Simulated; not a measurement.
Geometry relaxation of GaN

- system: GaN (slab, 4 atoms in the cell)
- method: DFT, PBE, all-electron LAPW, scalar-relativistic, no spin polarisation

It belongs to a series of runs on one base structure; here: atoms relaxed, LAPW. Figures and captions count atoms from 1; the log counts them from 0 in places.

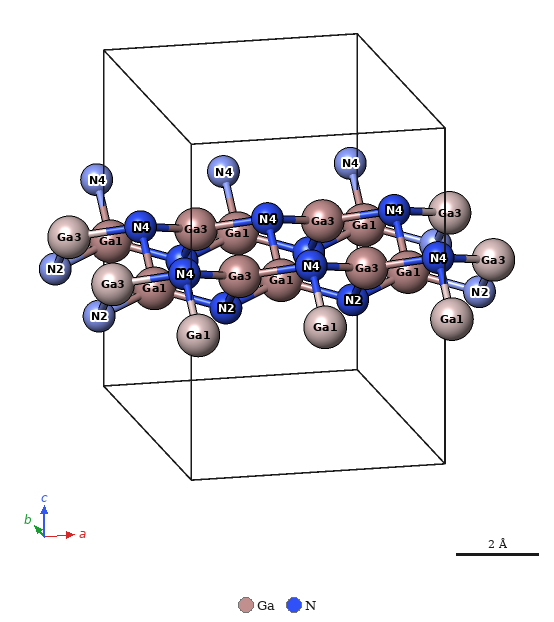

The input geometry (ball-and-stick view of the 2 × 2 repeat of the cell, with the vacuum cut short, seen slightly off an axis; neighbours outside the cell are drawn fainter; atoms are numbered from 1 in the order of the input). Near neighbours in the crystal (not all of them lie inside the picture): Ga has 3 N at 1.85 to 1.87 Å; N has 3 Ga at 1.85 to 1.87 Å.

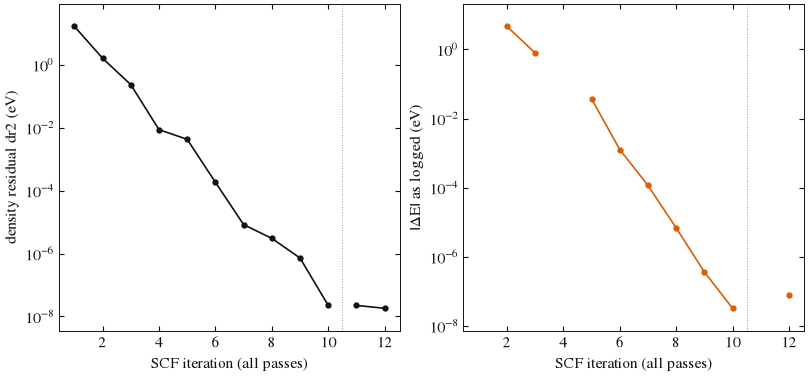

Convergence of the self-consistent field: density residual dr2 and size of the energy change against the SCF iteration. The dotted lines part the SCF passes of the relaxation: geometry steps, rejected trials and re-solves on a re-selected basis. The passes take 10 and 2 iterations.

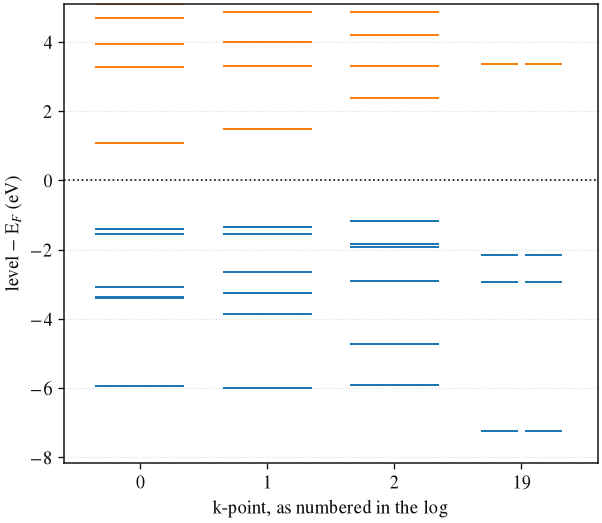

Kohn–Sham levels near the Fermi level (dotted) at the few k-points that the log prints; levels within 0.02 eV of each other stand side by side. Among these points the highest filled and lowest empty levels are 2.25 eV apart; the gap on the full mesh, 2.20 eV, has an edge at a point that isn't printed.

These pictures come from the run below.

### The input
```yaml
crystal:
  lattice:
    - [3.2162655414, 0.0, 0.0]
    - [0.0, 4.5484863488, 0.0]
    - [0.0, 0.0, 17.6081]
  atoms:
    - { symbol: Ga, position: [0.0, 0.8412114611, 0.4770803343] }
    - { symbol: "N", position: [0.5, 0.658779461, 0.4552157249] }
    - { symbol: Ga, position: [0.5, 0.3412131467, 0.5229194796] }
    - { symbol: "N", position: [0.0, 0.1587959312, 0.5447844611] }
kpoints:
  mp_grid: { grid: [8, 6, 1] }
scf:
  occupations: { method: fermi_dirac, width: 0.02 }
hamiltonian:
  xc: pbe
  pseudopotentials: { kind: all_electron, lapw: { basis_error: 0.001 } }
output:
  forces: true
  stress: true
  eigenvalues: true
relax:
  f_tol: 0.01
  max_steps: 12
efield:
  axis: 3
  amplitude: 0
  dipole_correction: true
```

Command:
```bash
dft run input.yaml --threads 1 --pin off --max-ram 3584MiB --backend cpu --events-out ev --progress --plain --runs-dir out
```

### What the program printed
```
The last accepted step is kept in [file] (removed where the run ends without a failure and the disk answers)
LAPW: plane waves up to 11.496 Å⁻¹, error target 1.0e-3 eV per atom; small_component_spin mean_spin; N in spheres of 0.780 Å, 7 of its electrons in bands, Dirac shells []; Ga in spheres of 1.015 Å, 21 of its electrons in bands, Dirac shells [] (how accurate: hamiltonian.pseudopotentials.lapw.basis_error, Limitations)
Engine: dft, x86_64-unknown-linux-gnu
Pseudopotentials: kind: all_electron
Pseudopotential: Ga, LAPW, valence charge 21, lapw/all_electron/scalar/gaussian/Ga, Koelling and Harmon's equation, gaussian nucleus
Pseudopotential: N, LAPW, valence charge 7, lapw/all_electron/scalar/gaussian/N, Koelling and Harmon's equation, gaussian nucleus
Functional definition: PBE
  parameter kappa = 0.804
  parameter beta = 0.06672455060314922
  exchange = pbe_x(kappa = kappa, mu = beta*pi^2/3)
  correlation = pbe_c(beta = beta)
Crystal: 4 atoms, lattice volume = 257.591 Å³
Basis set: ecut = 503.497944781484 eV, 6607 PW (Γ), exchange–correlation at level 2
Bands: 34, of which v1, the nominal top of the filled ones, is band 28 counted from 1 (27 counted from 0)
Symmetry: 2 space group operations
Space group: Pm (ITA 6), of the structure as read, at distance tolerance 6.4e-5 Å
k-points: 20 of 48 (time reversal used)
Non-local potential: Ga, projectors of the file, none
Non-local potential: N, projectors of the file, none
Initial density: superposition of atomic densities (neutral atoms: chi_scale 0, normalization atom)
Initial wavefunctions: plane waves of lowest kinetic energy (no species holds an atomic orbital)
Functional: x = pbe(κ = 0.804, μ = 0.2195149727645171), c = pbe(β = 0.06672455060314922)
iter 1 solved again at ethr=2.97e-2 eV; its pass at ethr=1.00e-1 eV (dr2=1.66e1 eV) is discarded
SCF iter   1: F=—  HF=-108784.856566 eV  |F-HF|=—  |Δ(HF+E_count)|=         —  Δρ=6.62e-2  dr2=1.66e1  ethr=2.97e-2  p=-0.000 e·Å  D=-1.30e-10 V/Å  ΔV_dip=0.00 eV  dr2_dipole=1.39e-10  V_vac-E_F(+/−)=8.57/8.57 eV  ⟨swp⟩=2.0  Hψ=4602  notcnv=0
efield: sawtooth ramp at fractional position 0.9500 (placed from the atoms, in the widest stretch of the axis that holds none; the zero of the levels goes with the place), width 0.1000; the density the first Hamiltonian is built on has a dipole p = -0.000 e·Å; the dipole correction subtracts the counter field D = -1.37e-10 V/Å, which shifts the + side's vacuum level by +0.00 eV against the − side's; the planar-averaged density in the ramp window peaks in size at 1.9e-6 e/Å³
preconditioner: auto → Resta (q_TF=auto, 2.116 Å⁻¹)  ε∞=1.7  [insulator: Δε(μ)=4.123 eV  Ē_g=16.207 eV  σ=0.020 eV  W_gap=1.00  n_scr=38 (ndim 8)  ℏωp=13.9 eV  f_vac=0.733  D(μ)=0.00/eV (n_scr^D=0)  ε∞_Penn≈1.7  vacuum switching on, ρ_ref=1.9e-2 e/Å³]
iter 2 solved again at ethr=2.88e-3 eV; its pass at ethr=2.97e-2 eV (dr2=1.61e0 eV) is discarded
SCF iter   2: F=—  HF=-108780.215435 eV  |F-HF|=—  |Δ(HF+E_count)|=    4.64e0  Δρ=2.80e-2  dr2=1.61e0  ethr=2.88e-3  p=-0.000 e·Å  D=-5.42e-6 V/Å  ΔV_dip=0.00 eV  dr2_dipole=8.62e-11  V_vac-E_F(+/−)=5.08/5.08 eV  ⟨swp⟩=2.1  Hψ=3703  notcnv=0  defer=1
SCF iter   3: F=—  HF=-108779.424413 eV  |F-HF|=—  |Δ(HF+E_count)|=   7.91e-1  Δρ=8.43e-3  dr2=2.33e-1  ethr=2.88e-3  p=-0.000 e·Å  D=-3.33e-6 V/Å  ΔV_dip=0.00 eV  dr2_dipole=1.05e-11  V_vac-E_F(+/−)=5.61/5.61 eV  ⟨swp⟩=3.1  Hψ=2142  notcnv=0
SCF iter   4: F=—  HF=-108779.414363 eV  |F-HF|=—  |Δ(HF+E_count)|=         —  Δρ=1.70e-3  dr2=8.65e-3  ethr=4.15e-4  p=-0.000 e·Å  D=-6.46e-6 V/Å  ΔV_dip=0.00 eV  dr2_dipole=1.99e-9  V_vac-E_F(+/−)=4.95/4.95 eV  ⟨swp⟩=3.0  Hψ=2221  notcnv=0
the basis was enlarged: its passes take 529.0 KiB over the memory plan, 1 of 1 planned eigensolver slots
SCF iter   5: F=—  HF=-108779.377229 eV  |F-HF|=—  |Δ(HF+E_count)|=   3.71e-2  Δρ=1.08e-3  dr2=4.27e-3  ethr=1.54e-5  p=0.000 e·Å  D=4.51e-6 V/Å  ΔV_dip=-0.00 eV  dr2_dipole=9.02e-10  V_vac-E_F(+/−)=4.85/4.85 eV  ⟨swp⟩=3.1  Hψ=2344  notcnv=0
SCF iter   6: F=—  HF=-108779.375955 eV  |F-HF|=—  |Δ(HF+E_count)|=   1.27e-3  Δρ=2.80e-4  dr2=1.84e-4  ethr=7.63e-6  p=-0.000 e·Å  D=-1.06e-5 V/Å  ΔV_dip=0.00 eV  dr2_dipole=2.69e-9  V_vac-E_F(+/−)=4.92/4.92 eV  ⟨swp⟩=3.3  Hψ=2154  notcnv=0
SCF iter   7: F=—  HF=-108779.376071 eV  |F-HF|=—  |Δ(HF+E_count)|=   1.16e-4  Δρ=5.04e-5  dr2=8.31e-6  ethr=3.29e-7  p=0.000 e·Å  D=2.08e-5 V/Å  ΔV_dip=-0.00 eV  dr2_dipole=2.02e-8  V_vac-E_F(+/−)=4.90/4.90 eV  ⟨swp⟩=3.0  Hψ=2032  notcnv=0
SCF iter   8: F=—  HF=-108779.376078 eV  |F-HF|=—  |Δ(HF+E_count)|=   6.87e-6  Δρ=2.32e-5  dr2=3.04e-6  ethr=1.48e-8  p=-0.000 e·Å  D=-7.82e-5 V/Å  ΔV_dip=0.00 eV  dr2_dipole=2.15e-7  V_vac-E_F(+/−)=4.90/4.90 eV  ⟨swp⟩=3.0  Hψ=1981  notcnv=0
iter 9 did not close the SCF: its close was put off until two iterations running show no level that it waits for move by more than its bar (scf_convergence_deferred on its scf_iter line)
SCF iter   9: F=-108779.376077 eV  HF=-108779.376077 eV  |F-HF|=5.97e-7  |Δ(HF+E_count)|=   3.64e-7  Δρ=1.16e-5  dr2=7.21e-7  ethr=5.43e-9  p=0.000 e·Å  D=3.21e-5 V/Å  ΔV_dip=-0.00 eV  dr2_dipole=4.50e-8  V_vac-E_F(+/−)=4.90/4.90 eV  ⟨swp⟩=3.0  Hψ=1947  notcnv=0
SCF iter  10: F=-108779.376077 eV  HF=-108779.376077 eV  |F-HF|=6.96e-9  |Δ(HF+E_count)|=   3.23e-8  Δρ=2.19e-6  dr2=2.25e-8  ethr=1.29e-9  p=0.000 e·Å  D=2.74e-6 V/Å  ΔV_dip=-0.00 eV  dr2_dipole=1.04e-9  V_vac-E_F(+/−)=4.90/4.90 eV  ⟨swp⟩=3.0  Hψ=1906  notcnv=0
SCF 1 converged in 10 iterations: F = -108779.376077 eV  dr2 = 2.25e-8
relax step   1: F+E_penalty+E_count = -108779.37607715 eV  Δ(F+E_penalty+E_count) = +0.000e0 eV  max|allowed force component| = 9.097e-3 eV/Å  Δτ_max = 0.0000 Å  (10 SCF iters, dr2 threshold 2.50e-6 eV, accepted)
Initial density: handed on by an earlier stage of this run
Initial wavefunctions: those handed on with the density
iter 1 solved again at ethr=4.04e-11 eV; its pass at ethr=1.00e-1 eV (dr2=2.26e-8 eV) is discarded
SCF iter   1: F=—  HF=-108779.376077 eV  |F-HF|=—  |Δ(HF+E_count)|=         —  Δρ=2.18e-6  dr2=2.25e-8  ethr=4.04e-11  p=0.000 e·Å  D=2.74e-6 V/Å  ΔV_dip=-0.00 eV  dr2_dipole=1.02e-9  V_vac-E_F(+/−)=4.90/4.90 eV  ⟨swp⟩=2.0  Hψ=2600  notcnv=0
efield: sawtooth ramp at fractional position 0.9500 (handed on by an earlier solve), width 0.1000; the density the first Hamiltonian is built on has a dipole p = 0.000 e·Å; the dipole correction subtracts the counter field D = 2.74e-6 V/Å, which shifts the + side's vacuum level by -0.00 eV against the − side's; the planar-averaged density in the ramp window peaks in size at 1.2e-8 e/Å³
preconditioner: auto → Resta (q_TF=auto, 2.116 Å⁻¹)  ε∞=1.8  [insulator: Δε(μ)=2.200 eV  Ē_g=15.735 eV  σ=0.020 eV  W_gap=1.00  n_scr=38 (ndim 8)  ℏωp=13.9 eV  f_vac=0.761  D(μ)=0.00/eV (n_scr^D=0)  ε∞_Penn≈1.8  vacuum switching on, ρ_ref=1.8e-2 e/Å³]
SCF iter   2: F=-108779.376077 eV  HF=-108779.376077 eV  |F-HF|=1.59e-8  |Δ(HF+E_count)|=   7.79e-8  Δρ=1.86e-6  dr2=1.82e-8  ethr=4.01e-11  p=-0.000 e·Å  D=-8.62e-6 V/Å  ΔV_dip=0.00 eV  dr2_dipole=1.47e-9  V_vac-E_F(+/−)=4.90/4.90 eV  ⟨swp⟩=3.0  Hψ=1962  notcnv=0
SCF 2 converged in 2 iterations: F = -108779.376077 eV  dr2 = 1.82e-8
relax step   2: F+E_penalty+E_count = -108779.37607715 eV  Δ(F+E_penalty+E_count) = +1.412e-9 eV  max|allowed force component| = 8.932e-3 eV/Å  Δτ_max = 0.0000 Å  (2 SCF iters, accepted)
SCF converged after 2 iterations
Free energy (F): -108779.376077 eV
Harris-Foulkes:  -108779.376077 eV  (|F-HF|=1.59e-8)
Internal energy: -108779.376077 eV  (E = F + TS)
E sigma→0 (E₀):  -108779.376077 eV
Fermi energy:    -1.830509 eV
Dipole field:    D = -0.000009 V/Å  (p = -0.000012 e·Å, saw-weighted, corrected)
Work function:   Φ+ = 4.8986 eV   Φ− = 4.8984 eV
Levels:          The Fermi level and band energies are counted from a zero that moves with the ramp; work functions are not
--- Per-component energies (eV) ---
  E_band       = -3696.405477
  E_kinetic    = 110859.560489
  E_xc         = -4495.032552
  E_efield     = 0.000000  (sawtooth field / dipole correction)
  E_electrostatic = -215143.904014  (all electrons and nuclei)
  E_smearing   = -0.000000  (= −TS)
  E_closure    = 0.000000  (closes the sum)
  E_atoms      = -108757.374148  (free atoms, spherical and without spin; not in F)
  Σ components = -108779.376077   (vs F -108779.376077, Δ=0.00e0)
  Basis errors (estimates in eV, not in F): energy 5.2e-4 per atom: plane waves 4.8e-4 (3.1e-4 summed), levels above the bands 6.1e-142, relativity 8.5e-8, radial functions 3.2e-5, core shells 2.9e-9; eigenvalues (radial functions only) 1.0e-6; not estimated: angular momenta, meshes, grids; target (lapw.basis_error) 1.0e-3; muffin-tin radii N 0.780 Å, Ga 1.015 Å
--- Forces (eV/Å), atoms counted from 1 ---
  atom   1  Ga    -0.00000000    -0.00158000     0.00195923
  atom   2  N      0.00000000     0.00253930     0.00860565
  atom   3  Ga    -0.00000000    -0.00175015    -0.00163226
  atom   4  N      0.00000000     0.00080642    -0.00893229
  max |Σ_I F_I| component: 1.56e-5 eV/Å
--- Stress (GPa, compression-positive) ---
        1.960713       0.000000       0.000000
        0.000000       2.820651      -0.000906
        0.000000      -0.000906      -0.009690
  P = ⅓ Tr σ = 1.5906 GPa (15.906 kbar)
--- Band table (eV; the first three rows and the last of 20) ---
  k-point 0: bands = ["-377.7556", "-377.7553", "-145.0341", "-145.0338", "-95.9648", "-95.9636", "-95.6924", "-95.6899", "-95.6755", "-95.6739", "-18.4531", "-17.8241", "-16.5460", "-16.4312", "-16.3171", "-16.2679", "-16.2414", "-16.1924", "-16.1704", "-16.0948", "-15.6204", "-14.1489", "-7.7646", "-5.2163", "-5.1930", "-4.8970", "-3.3863", "-3.2291", "-0.7455", "1.4441", "2.0936", "2.8711", "3.2510", "3.7936"]
  k-point 1: bands = ["-377.7556", "-377.7553", "-145.0341", "-145.0338", "-95.9647", "-95.9636", "-95.6922", "-95.6901", "-95.6754", "-95.6740", "-18.3982", "-17.8532", "-16.5228", "-16.4396", "-16.3315", "-16.2509", "-16.2227", "-16.1966", "-16.1861", "-16.1027", "-15.5664", "-14.2899", "-7.8247", "-5.6760", "-5.0913", "-4.4767", "-3.3718", "-3.1857", "-0.3457", "1.4794", "2.1682", "3.0212", "3.3882", "3.8432"]
  k-point 2: bands = ["-377.7556", "-377.7553", "-145.0341", "-145.0338", "-95.9645", "-95.9639", "-95.6918", "-95.6906", "-95.6751", "-95.6743", "-18.2569", "-17.9420", "-16.4579", "-16.4412", "-16.3715", "-16.2691", "-16.2118", "-16.1935", "-16.1690", "-16.1216", "-15.3870", "-14.6477", "-7.7383", "-6.5418", "-4.7450", "-3.7539", "-3.6681", "-2.9907", "0.5497", "1.4848", "2.3788", "3.0185", "3.8617", "3.8762"]
  k-point 19: bands = ["-377.7556", "-377.7553", "-145.0340", "-145.0339", "-95.9642", "-95.9641", "-95.6913", "-95.6912", "-95.6754", "-95.6753", "-17.7710", "-17.7708", "-16.3636", "-16.3636", "-16.3053", "-16.3053", "-16.2590", "-16.2590", "-16.0903", "-16.0903", "-14.2694", "-14.2694", "-9.0662", "-9.0662", "-4.7734", "-4.7733", "-3.9798", "-3.9796", "1.5338", "1.5339", "4.0495", "4.0498", "6.4295", "6.4297"]
--- Relaxed structure (2 steps of the walk, 2 accepted, 0 SCFs on fresh bases) ---
  F+E_penalty+E_count = -108779.37607715 eV   max|allowed force component| = 8.932e-3 eV/Å
  atoms:
    - { symbol: Ga, position: [0.0, 0.8412114611, 0.47708033429999996] }
    - { symbol: N, position: [0.49999999999999994, 0.658779461, 0.45521572489999995] }
    - { symbol: Ga, position: [0.49999999999999994, 0.3412131467, 0.5229194796] }
    - { symbol: N, position: [0.0, 0.1587959312, 0.5447844611] }
```

### Trajectory as extended XYZ (Å, eV, eV/Å), 2 frames, from step=1 to step=2
```
4
Lattice="3.2163 0.0000 0.0000 0.0000 4.5485 0.0000 0.0000 0.0000 17.6081" Properties=species:S:1:pos:R:3:forces:R:3 step=1 energy=-108779.37608
Ga    0.0000    3.8262    8.4005    0.0000  -0.0014   0.0021
N     1.6081    2.9964    8.0155    0.0000   0.0025   0.0086
Ga    1.6081    1.5520    9.2076    0.0000  -0.0019  -0.0015
N     0.0000    0.7223    9.5926    0.0000   0.0009  -0.0091
4
Lattice="3.2163 0.0000 0.0000 0.0000 4.5485 0.0000 0.0000 0.0000 17.6081" Properties=species:S:1:pos:R:3:forces:R:3 step=2 energy=-108779.37608
Ga    0.0000    3.8262    8.4005    0.0000  -0.0016   0.0020
N     1.6081    2.9964    8.0155    0.0000   0.0025   0.0086
Ga    1.6081    1.5520    9.2076    0.0000  -0.0018  -0.0016
N     0.0000    0.7223    9.5926    0.0000   0.0008  -0.0089
```

### Summary

- outcome: converged
- electrons in bands: 56
- free energy: −108779.3761 eV
- Fermi energy: −1.831 eV
- gap on the k-point mesh: 2.20 eV
- final volume: 257.59 Å³
- largest force (length of the vector) at the end: 0.009 eV/Å
- hardware: 1 thread of Intel Xeon @ 2.50GHz (Skylake/Cascade Lake), 32 GiB of memory available, shared host
- wall time: 4.6 min
- peak memory: 2.8 GiB
